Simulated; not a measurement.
Consider CeN.

```yaml
crystal:
  lattice:
    - [5.05147, 0.00000, 0.00000]
    - [0.00000, 5.05147, 0.00000]
    - [0.00000, 0.00000, 5.05147]
  atoms:
    - { symbol: Ce, position: [0.50000, 0.00000, 0.00000] }
    - { symbol: Ce, position: [0.00000, 0.50000, 0.00000] }
    - { symbol: Ce, position: [0.00000, 0.00000, 0.50000] }
    - { symbol: Ce, position: [0.50000, 0.50000, 0.50000] }
    - { symbol: N, position: [0.00000, 0.00000, 0.00000] }
    - { symbol: N, position: [0.50000, 0.50000, 0.00000] }
    - { symbol: N, position: [0.50000, 0.00000, 0.50000] }
    - { symbol: N, position: [0.00000, 0.50000, 0.50000] }
```

Space group Fm-3m; a generated structure, not necessarily the stable one; built by placing these elements on a known structure type; the SCF solution may not be the lowest one; no Hubbard U on the f states and no spin–orbit coupling; the program warned that a starting moment wasn't kept; spin-polarised, but the moments vanished.

Theory: Kohn-Sham DFT of a periodic cell, PBE, built-in PAW.

> What can the converged valence pseudo-density and electron localisation function tell about the bonding?

Ce–N (2.53 Å): ρ at the midpoint is about 0.39 e/Å³; the ELF peaks at about 0.80 in the valence shell of N, 0.7 Å from its nucleus, and drops to about 0.20 between the two atoms: no shared electron pair shows on this line.

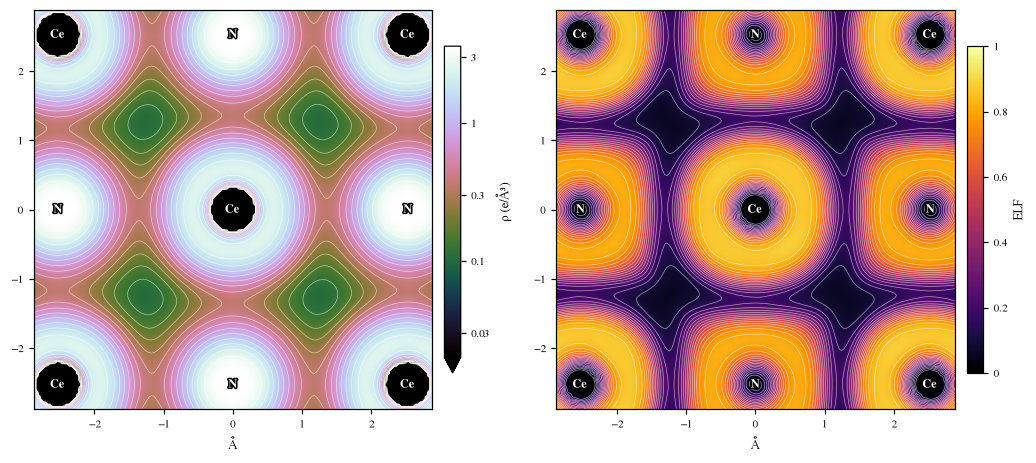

Computed valence pseudo-density and electron localisation function on the (010) plane of the conventional cell, in this order. 

Core electrons are frozen (PAW), and the valence fields are smoothed inside the atomic spheres.

Timing: the PBE cell relaxation behind this (2 atoms in its input) needed 9.5 s of wall time on 2 threads of Arm Neoverse V2, with a peak memory of 0.31 GiB. Command: `dft run input.yaml --threads 2 --pin off --max-ram 5632MiB --backend cpu --events-out ev --progress --plain --runs-dir out`. The host was shared with other jobs. The program was a development build.
